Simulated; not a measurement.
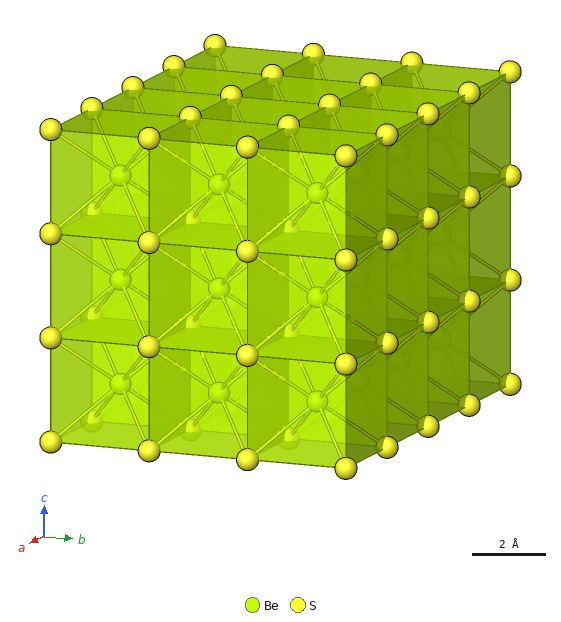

*The input geometry (polyhedral view of the cell of the calculation, repeated 3 × 2 × 2, seen slightly off an axis; polyhedra are completed across the faces of the cell).*

# Run report: BeS, Wannier-function calculation

BeS (Pm-3m, 2 atoms in the cell), computed with maximally localised Wannier functions of PBE bands, plane waves, PAW, no spin polarisation.

The structure was built on a prototype by a generator. The geometry comes from this level: r2SCAN. It belongs to a series of runs on one base structure; here: anion s p.

### Input file
```yaml
crystal:
  lattice:
    - [2.9413850405, 0.0, 0.0]
    - [0.0, 2.9413850405, 0.0]
    - [0.0, 0.0, 2.9413850405]
  atoms:
    - { symbol: Be, position: [0.0, 0.0, 0.0] }
    - { symbol: S, position: [0.5, 0.5, 0.5] }
kpoints:
  mp_grid: { grid: [6, 6, 6] }
  band_path:
    path:
      - [[0.0, 0.0, 0.0], [-4.190701569998e-52, 0.5, -5.456414574231e-36], [0.5, 0.5, -8.73026331877e-35], [0.0, 0.0, 0.0], [0.5, 0.5, 0.5], [-4.190701569998e-52, 0.5, -5.456414574231e-36]]
      - [[0.5, 0.5, 0.5], [0.5, 0.5, -8.73026331877e-35]]
    npoints: 10
hamiltonian:
  xc: pbe
scf:
  occupations: { method: fermi_dirac, width: 0.02 }
  n_extra_bands: 6
output:
  forces: false
  stress: false
  eigenvalues: true
  wannier:
    kmesh: [6, 6, 6]
    projections: [{ species: S, l: s, shell: 3 }, { species: S, l: p, shell: 3 }]
    minimise: true
    write_hr: true
    conv_tol: 1.0e-08
    max_iter: 3000
  write_density: true
  write_potential: true
  elf: true
  volumetric_format: npy
```

### File wannier.win
```
! dft wannier90 interface
! projections by site (counted from 0) and shell: 1 3S, 1 3P
! states of the run's bands (counted from 1): 1-1, combinations of 2-5
! their least projectability: 0.8884
num_bands = 4
num_wann  = 4
num_iter  = 2000
conv_tol = 1e-8
conv_window = 5
guiding_centres = true
write_hr = true

begin unit_cell_cart
Ang
             2.9413850405                      0.0                      0.0
                      0.0             2.9413850405                      0.0
                      0.0                      0.0             2.9413850405
end unit_cell_cart

begin atoms_frac
Be                       0.0                      0.0                      0.0
S                        0.5                      0.5                      0.5
end atoms_frac

mp_grid = 6 6 6
```

Run on 4 threads of Arm Neoverse N1, 98 GiB of memory available, shared host.

Run as:
```bash
dft run input.yaml --threads 4 --pin off --max-ram 3686MiB --backend cpu --events-out ev --progress --plain --runs-dir out
```

### The program's output
```
scf.n_extra_bands = 6 over 4 filled bands (N_el = 8.0): the run solves 10 bands
Engine: dft, aarch64-unknown-linux-gnu
Pseudopotentials: kind: paw
Pseudopotential: Be, paw, valence charge 2, recommended cutoff 420 eV (normal), Be.paw
Pseudopotential: S, paw, valence charge 6, recommended cutoff 420 eV (normal), S.paw
Functional definition: PBE
  parameter kappa = 0.804
  parameter beta = 0.06672455060314922
  exchange = pbe_x(kappa = kappa, mu = beta*pi^2/3)
  correlation = pbe_c(beta = beta)
Crystal: 2 atoms, lattice volume = 25.448 Å³
Basis set: ecut = 420 eV, 485 PW (Γ)
Bands: 10, of which v1, the nominal top of the filled ones, is band 4 counted from 1 (3 counted from 0)
Symmetry: 48 space group operations
Space group: Pm-3m (ITA 221), of the structure as read, at distance tolerance 2.9e-5 Å
k-points: 20 of 216
Non-local potential: Be, projectors of the file, l = 0: 2, l = 1: 2, l = 2: 1
Non-local potential: S, projectors of the file, l = 0: 2, l = 1: 2, l = 2: 2
PAW form: soft (Blöchl's): semilocal exchange-correlation on the pseudo side does not see the compensation charge
PAW one-centre angular grid: Be, 110 points (default); XC on 64 Gauss nodes
PAW one-centre angular grid: S, 110 points (default); XC on 64 Gauss nodes
Initial density: superposition of atomic densities (neutral atoms: chi_scale 0, normalization atom), corrected by the library's trained network
Initial wavefunctions: pseudopotential atomic-orbital guess
Functional: x = pbe(κ = 0.804, μ = 0.2195149727645171), c = pbe(β = 0.06672455060314922)
SCF iter   1: F=—  HF=-993.945160 eV  |F-HF|=—  |Δ(HF+E_count)|=         —  Δρ=4.37e-3  dr2=8.41e-3  ethr=1.77e-3  ⟨swp⟩=7.1  Hψ=1422  notcnv=0
preconditioner: auto → none  [insulator: Δε(μ)=0.156 eV  Ē_g=13.629 eV  σ=0.020 eV  W_gap=0.62  n_scr=6 (ndim 8)  ℏωp=20.8 eV  f_vac=0.000  D(μ)=2.61/eV (n_scr^D=32)  ε∞_Penn≈3.3]
SCF iter   2: F=—  HF=-993.942345 eV  |F-HF|=—  |Δ(HF+E_count)|=   2.81e-3  Δρ=1.39e-3  dr2=3.42e-4  ethr=1.05e-4  ⟨swp⟩=2.0  Hψ=450  notcnv=0  defer=25
SCF iter   3: F=—  HF=-993.942300 eV  |F-HF|=—  |Δ(HF+E_count)|=   4.47e-5  Δρ=6.26e-4  dr2=6.71e-5  ethr=4.28e-6  ⟨swp⟩=2.0  Hψ=236  notcnv=0  defer=25
SCF iter   4: F=—  HF=-993.942304 eV  |F-HF|=—  |Δ(HF+E_count)|=   3.87e-6  Δρ=2.11e-4  dr2=6.61e-6  ethr=8.39e-7  ⟨swp⟩=1.0  Hψ=175  notcnv=0  defer=25
SCF iter   5: F=—  HF=-993.942305 eV  |F-HF|=—  |Δ(HF+E_count)|=   8.40e-7  Δρ=3.47e-5  dr2=1.84e-7  ethr=8.27e-8  ⟨swp⟩=1.9  Hψ=252  notcnv=0  defer=25
SCF iter   6: F=-993.942305 eV  HF=-993.942305 eV  |F-HF|=8.61e-11  |Δ(HF+E_count)|=   3.06e-8  Δρ=3.02e-6  dr2=1.57e-9  ethr=1.25e-9  ⟨swp⟩=5.2  Hψ=696  notcnv=0
SCF 1 converged in 6 iterations: F = -993.942305 eV  dr2 = 1.57e-9
  greatest PAW one-centre occupation: 0.875 electrons in one spin orbital (limit 2), on the S atom at site 1 (counted from 0), in its partial waves of l = 0
```

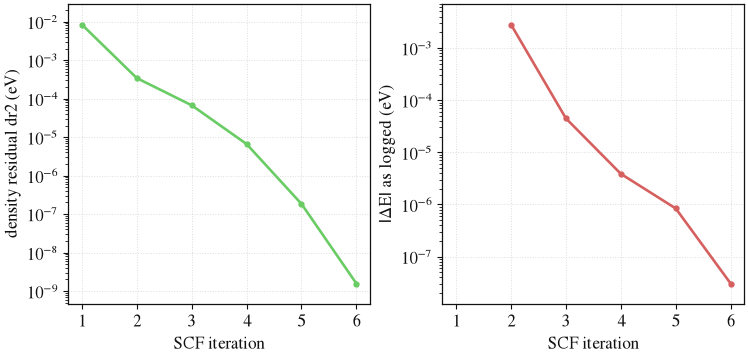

*Convergence of the self-consistent field: density residual dr2 and size of the energy change against the SCF iteration.*

The residual falls at every step.

```
NSCF: frozen V_eff on 62 k-points
NSCF: frozen V_eff on 23 k-points
the Wannier pass solved 23 of the 216 points of its mesh, and has the states at the others by symmetry: states obtained by the crystal's operations at points that were solved too leave a residual of 2.30e-13 eV (read by the count's bands and the next), within 4.76e-6 eV
NSCF: frozen V_eff on 23 k-points
the Wannier pass solved 23 of the 216 points of its mesh, and has the states at the others by symmetry: states obtained by the crystal's operations at points that were solved too leave a residual of 3.42e-13 eV (read by the count's bands and the next), within 4.76e-6 eV
SCF converged after 6 iterations
Free energy (F): -993.942305 eV
Harris-Foulkes:  -993.942305 eV  (|F-HF|=8.61e-11)
Internal energy: -993.939139 eV  (E = F + TS)
E sigma→0 (E₀):  -993.940722 eV
Entropy (-TS):   -0.003166 eV (-1.583 meV/atom)
Fermi energy:    8.705703 eV
--- Per-component energies (eV) ---
  E_band       = 18.993201
  E_kinetic    = 124.170892
  E_local      = -76.728590  (includes V_loc(G=0)·N_el)
  E_nonlocal   = 32.961693
  E_hartree    = 25.869999
  E_xc         = -115.830656
  E_vxc        = -107.044312  (∫ρ·V_xc dr)
  E_paw        = -659.470007  (= ΣΔE_a)
  E_vpaw       = -6.106546  (= ΣTr[D̂ρ^β])
  E_aug_tail   = 0.000001  (compensation charges beyond the density's cutoff)
  E_ewald      = -324.912471
  E_smearing   = -0.003166  (= −TS)
  E_closure    = -0.000000  (closes the sum)
  Σ components = -993.942305   (vs F -993.942305, Δ=0.00e0)
--- Band table (eV; the first three rows and the last of 20) ---
  k-point 0: bands = ["-7.2787", "7.0660", "7.0660", "7.0660", "10.3717", "13.7968", "13.7968", "18.7300", "18.7300", "18.7300"]
  k-point 1: bands = ["-6.9452", "4.6156", "7.3835", "7.3835", "11.1742", "14.2108", "16.0702", "17.4353", "17.4353", "18.3725"]
  k-point 2: bands = ["-6.0903", "1.5739", "8.1933", "8.1933", "11.8658", "15.1640", "15.1640", "15.3466", "16.2006", "22.0692"]
  k-point 19: bands = ["-2.1026", "4.3238", "4.3238", "4.3238", "8.2808", "8.2808", "8.2808", "12.6731", "28.8758", "28.8758"]
Wannier search: line search 1 of at most 3000: gauge-dependent spread (as the search counts it) 1.9476225 Å², largest recent change 1.3e-1 Å² and fall left 2.9e-4 Å² against conv_tol 1.0e-8 Å², 0 stops escaped
```

### File v_z.tsv
```
# z_ang	v_es[eV]	v_tot[eV]
# format = dft-planar-average/11
# xc	pbe
# density_cutoff_ev	1680
# datasets	Be=:simpson_from_first_knot:soft	S=:simpson_from_first_knot:soft
# lattice	2.941385041	0.000000000	0.000000000
# lattice	0.000000000	2.941385041	0.000000000
# lattice	0.000000000	0.000000000	2.941385041
# sites	2
# site	4	0.000000000	0.000000000	0.000000000
# site	16	1.470692520	1.470692520	1.470692520
0.000000	2.042228e0	-7.351179e0
0.147069	2.441932e0	-6.893581e0
0.294139	3.453986e0	-5.930473e0
0.441208	4.640523e0	-5.005528e0
0.588277	5.432321e0	-4.723315e0
0.735346	5.035329e0	-5.735698e0
0.882416	3.479254e0	-7.774820e0
1.029485	1.775708e0	-9.930305e0
1.176554	6.225215e-1	-1.157049e1
1.323623	7.920721e-2	-1.251745e1
1.470693	-7.459531e-2	-1.281735e1
1.617762	7.920721e-2	-1.251745e1
1.764831	6.225215e-1	-1.157049e1
1.911900	1.775708e0	-9.930305e0
2.058970	3.479254e0	-7.774820e0
2.206039	5.035329e0	-5.735698e0
2.353108	5.432321e0	-4.723315e0
2.500177	4.640523e0	-5.005528e0
2.647247	3.453986e0	-5.930473e0
2.794316	2.441932e0	-6.893581e0
```

### File wannier.spreads.toml
```
omega_i_ang2 = 5.015864108540413
omega_d_ang2 = 0.0005560360383481933
omega_od_ang2 = 1.125459976808492
omega_total_ang2 = 6.141880121387253
least_projectability = 0.8883772876446806
b_vectors_match_mmn = true
n_iter = 44
converged = true
rejected_fitted_steps = 0

[[wannier]]
r = [1.171512548930476, 1.1716841482255218, 1.1716280410750244]
spread = 1.4889262997004762

[[wannier]]
r = [1.9498411531870623, 1.383872815703814, 1.383868817228724]
spread = 1.5509581552969962

[[wannier]]
r = [1.3839860278052203, 1.3839261279982502, 1.9498583736324733]
spread = 1.5509886414335217

[[wannier]]
r = [1.3840029640505451, 1.9498649775382935, 1.3839910323195832]
spread = 1.5510070249562586

[[curvature_check]]
after_line_search = 8
omega_tilde_before_ang2 = 1.9469660051455815
krylov_steps = 24
lowest_ritz_value_ang2 = -2.2697351742485226
residual_ang2 = 2.938024493202747e-8
settled = true
first_negative_step = 3
curvature_along_ang2 = -2.269735174235493
angle_rad = 1.091078962158069
omega_tilde_after_ang2 = 1.225456647935503
outcome = "escaped"

[[curvature_check]]
after_line_search = 44
omega_tilde_before_ang2 = 1.1260160128468402
krylov_steps = 27
lowest_ritz_value_ang2 = 0.03066731706878012
residual_ang2 = 3.9245691652594424e-10
settled = true
outcome = "no-negative-curvature"
```

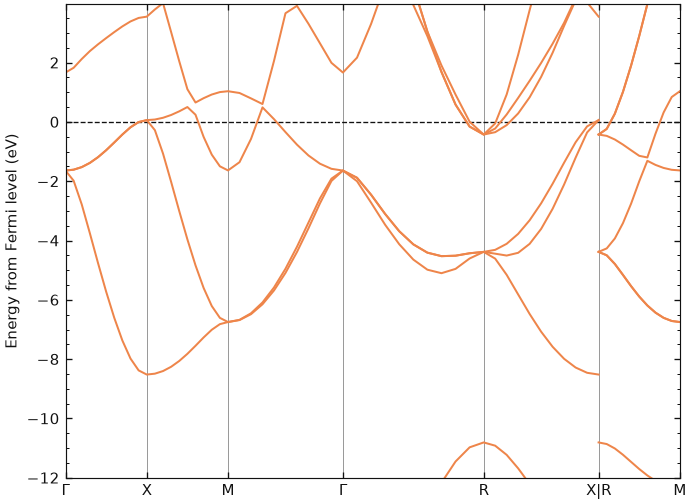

*Band structure along Γ–X–M–Γ–R–X|R–M, with energies from the Fermi level.*

Bands cross the Fermi level: a metal at this level of theory.

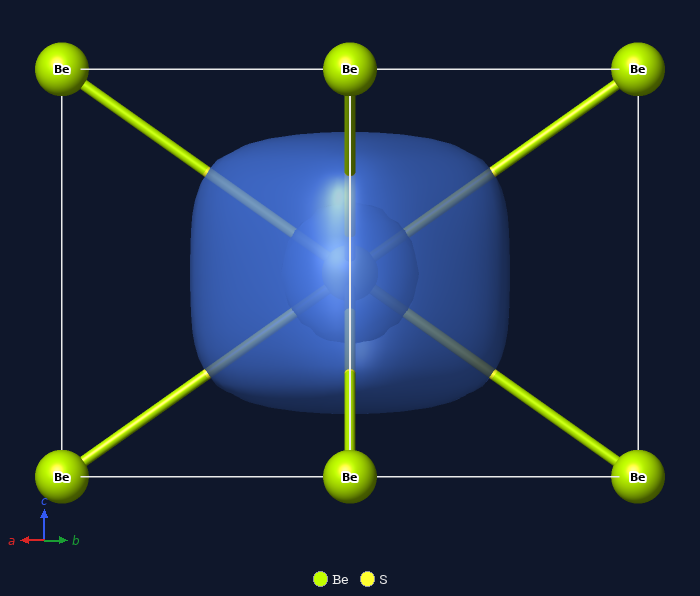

*Isosurface of the ELF at 0.65 (blue), seen along [110]. Only the valence region is drawn (cores and ρ < 0.01 e/Å³ removed). Sticks mark near contacts. The outline is the cell set on symmetry axes.*

Values along some short contacts: Be–S (2.55 Å): the ELF is about 0.65 at the midpoint. The fields are those of the smooth PAW valence density.

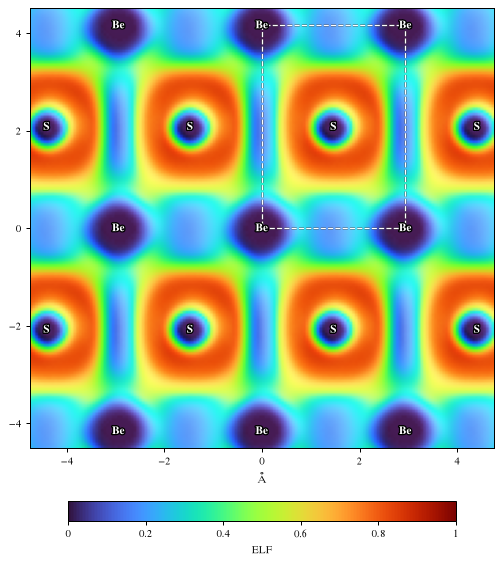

*Electron localisation function on the (011) plane of the conventional cell.*

The section cuts through Be and S sites. Be–S (2.55 Å): the ELF is about 0.65 at the midpoint.

### Key numbers

| quantity | value |
| --- | --- |
| outcome | converged |
| space group (tolerance 0.01 Å) | Pm-3m (221) |
| electrons treated | 8 |
| free energy | −993.9423 eV |
| total spread of the Wannier functions | 6.142 Å² |
| Fermi energy | 8.706 eV |
| band gap | none (metallic) |
| wall time | 1.4 s (CPU time 3.4 s) |
| peak memory | 0.26 GiB |
